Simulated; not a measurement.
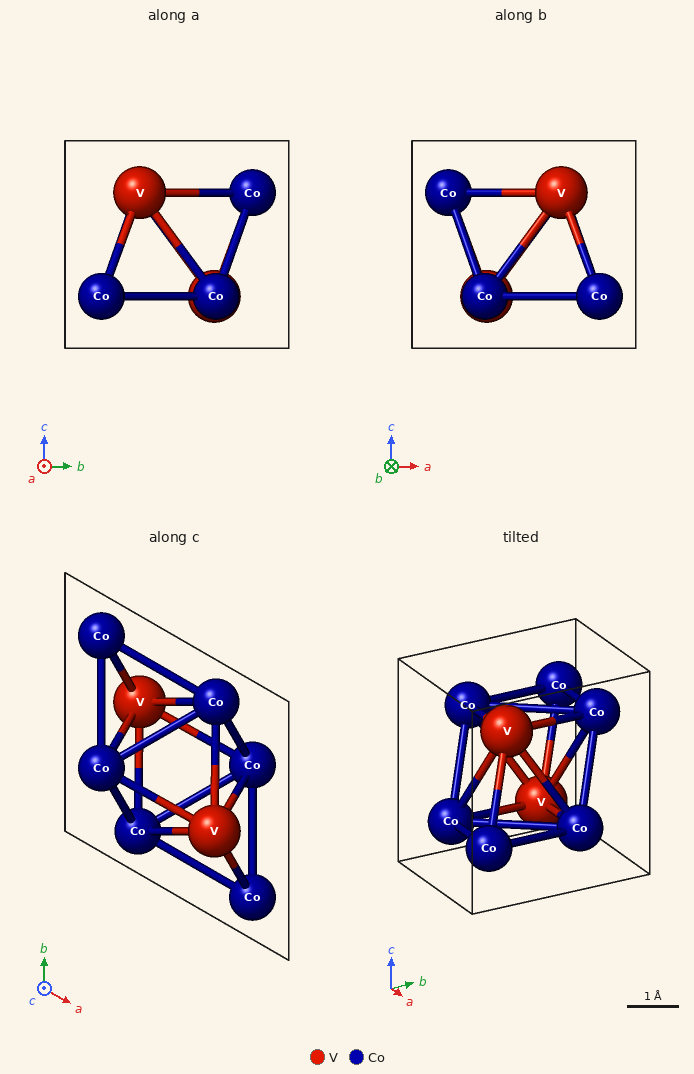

We look at a ball-and-stick model of the crystal along the a axis, along the b axis, along the c axis and slightly off an axis. One conventional unit cell is framed, with atoms on its boundary repeated.

Lattice parameters: a = 5.1265 Å, b = 5.1265 Å, c = 4.1141 Å, α = 90.000°, β = 90.000°, γ = 120.000°.

Question: Give the structure in the form of a CIF in P1 with every atom of the cell, with free fractional coordinates to two decimals.

Answer:
```cif
data_structure
_symmetry_space_group_name_H-M 'P 1'
_symmetry_Int_Tables_number 1
_cell_length_a 5.1265
_cell_length_b 5.1265
_cell_length_c 4.1141
_cell_angle_alpha 90.000
_cell_angle_beta 90.000
_cell_angle_gamma 120.000
_cell_volume 93.64
loop_
_atom_site_label
_atom_site_type_symbol
_atom_site_fract_x
_atom_site_fract_y
_atom_site_fract_z
_atom_site_occupancy
V1 V 0.3333 0.6667 0.25 1
V2 V 0.6667 0.3333 0.75 1
Co1 Co 0.84 0.67 0.25 1
Co2 Co 0.16 0.84 0.75 1
Co3 Co 0.33 0.16 0.25 1
Co4 Co 0.16 0.33 0.75 1
Co5 Co 0.84 0.16 0.25 1
Co6 Co 0.67 0.84 0.75 1
```

The model is a generated cell, made by putting these elements into a known structure type (the compound may or may not exist in this form); its atoms and cell weren't optimised. A calculation with the program used it as input.

At this level of theory the cell isn't at rest (stretched, at -25 GPa), so its distances can differ from those at equilibrium, the more so the softer the solid.

Timing: the run behind this (8 atoms in its input) took 97 s of wall time on one thread (processor not recorded). The program was a development build.
